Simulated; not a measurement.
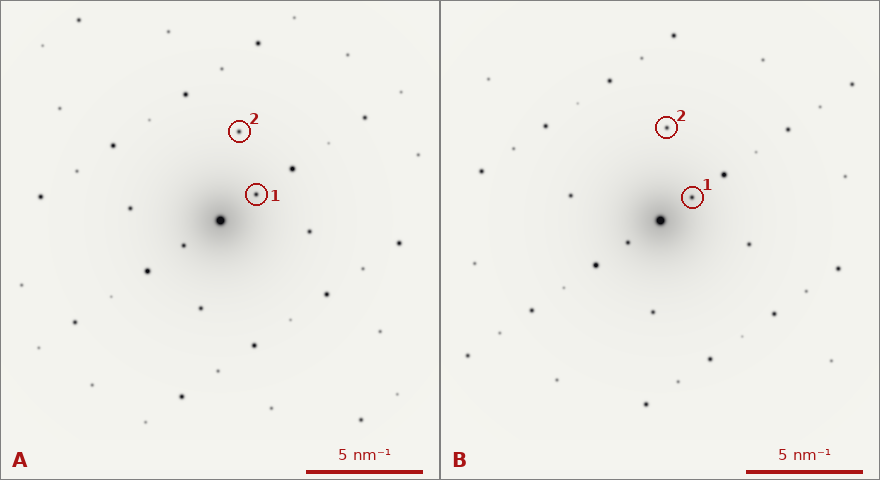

Kinematic electron diffraction patterns (120 kV, B = 0.5 Å², same scale) along [101] of the run's own cell, for the start and the end of one relaxation of InP with DFT PBE, scalar-relativistic, plane waves, PAW. k mesh 6×6×8. The start is a generated model structure, and the relaxation ends in the nearest stationary point of its symmetry, not necessarily the ground state. Spot 1 is 0 -1 0 and spot 2 is 1 -2 -1 in both.

Start structure:

```
In P
1.0
     6.00010    0.00000    0.00000
    -3.00005    5.19624    0.00000
     0.00000    0.00000    4.84099
In P
3 3
Direct
  0.50000 0.00000 0.00000
  0.50000 0.50000 0.00000
  0.00000 0.50000 0.00000
  0.00000 0.00000 0.00000
  0.33333 0.66667 0.50000
  0.66667 0.33333 0.50000
```

Which pattern belongs to the start structure, and which to the relaxed one?

Answer. A is the start: its cell gives d(1) = 5.196 Å, d(2) = 2.550 Å and an angle of 42.6°. B is the relaxed structure, with d(1) = 5.877 Å (+13.1 %), d(2) = 2.493 Å (-2.2 %) and 50.5°.

What did the relaxation do to the structure and the energy?

Answer. The volume changed by -2.9 % to 24.43 Å³ an atom; the fractional coordinates hardly changed; the space group stayed P6/mmm (No. 191); the free energy fell by 300 meV an atom. Relaxed cell: a = 6.787 Å, b = 6.787 Å, c = 3.675 Å, α = 90.00°, β = 90.00°, γ = 120.00°.

Run time: the PBE cell relaxation behind this (6 atoms in its input) needed 68 s (wall time) on one thread of Intel Xeon 6975P-C (Granite Rapids), with a peak memory of 0.51 GiB. The command was `dft run input.yaml --threads 1 --pin off --max-ram 2560MiB --backend cpu --events-out ev --progress --plain --runs-dir out`. The host was shared with other jobs. The program was a development build.
